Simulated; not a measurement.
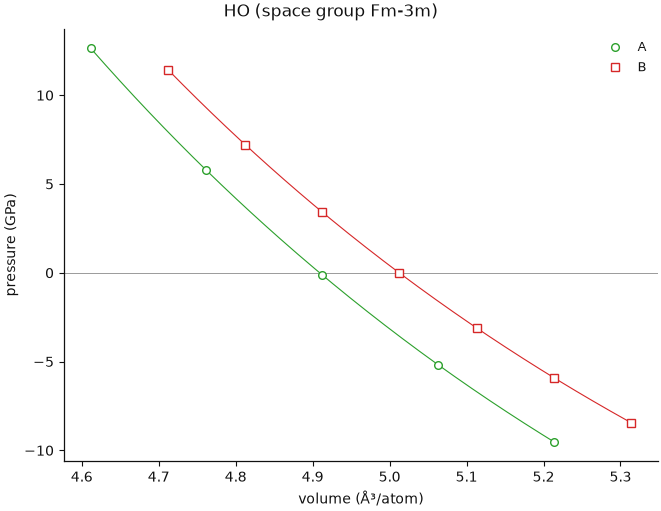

The plot gives the computed pressure against volume, with one curve for each functional, for HO (space group Fm-3m). The labels are replaced by letters. In alphabetical order the cases are: PBE; r2SCAN.

Computed with a development build: equation of state of a cubic crystal from periodic Kohn-Sham density functional theory without spin, third-order Birch-Murnaghan fit to the free energies; pressure corrected for the finite basis.

structure type rock salt; atoms in cell 2; space group number 225; lattice centring face-centred primitive; occupation method Fermi–Dirac; datasets soft-1 PAW; density tolerance 1e−07 eV; bands 8; density cutoff ratio 4; search for lower states default.

Question: Which letter stands for which functional?

Answer: A: r2SCAN; B: PBE.

Note: cubic model structure, not the ambient form; no spin polarisation, a magnetic state may lie lower (PBE).
